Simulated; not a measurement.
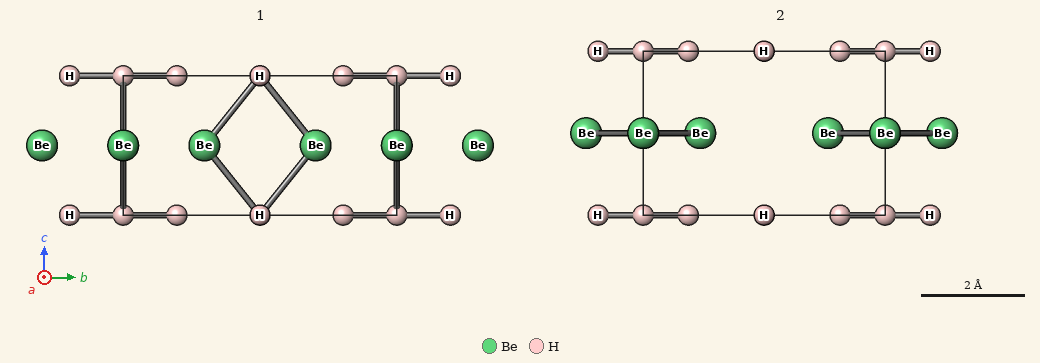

Two geometries of a crystal of Be2H3 (a generated structure, set up in P4/mmm) (coarse preliminary run), drawn at one scale. One is the start of a relaxation, the other its converged end. The picture is a ball-and-stick view of the cell of the calculation, seen along the a axis.

All numbers below come from DFT PBE, scalar-relativistic, plane waves, PAW. Set-up: plane-wave cutoff 420 eV; k-point mesh 4 × 4 × 6; occupations gaussian; smearing width 0.1 eV; no spin polarisation; cell and atoms relaxed; force threshold 0.04 eV/Å; at most 70 steps.

**Which of the two is the end point?**

Structure 1 is the relaxed one. After 7 accepted moves (8 points after the start) the energy has fallen by 673 meV per atom. Largest force component: 9.2 eV/Å at the start, 0.0091 eV/Å at the end. Pressure: 28.04 GPa at the start and 0.21 GPa at the end. At 1 point the geometry stayed and the basis and grid were re-selected for the new cell (energy shift of 2.6 meV per atom at most each time). The largest moves relative to the cell, 0.32 Å, are those of Be atoms. By element the largest moves are Be 0.32 Å, H 0.05 Å. The drawn cell changes as follows: a = b 4.718 → 5.335 Å (+13.1 %), c 3.196 → 2.717 Å (−15.0 %); the volume changes by +8.7 %. Some distances before and after: Be–Be 1.574 → 2.238 Å, Be–H 2.027 → 1.739 Å, H–H 0.880 → 1.047 Å. Near contacts open: Be–Be (1.57 → 2.24 Å). The space group stays P4/mmm (No. 123).

The PBE cell relaxation behind this (10 atoms in its input) took 15 s of wall time on one thread of Arm Neoverse V2, with a peak memory of 0.32 GiB. Launch command: `dft run input.yaml --threads 1 --pin off --max-ram 2560MiB --backend cpu --events-out ev --progress --plain --runs-dir out`. The host was shared with other jobs. The program was a development build.
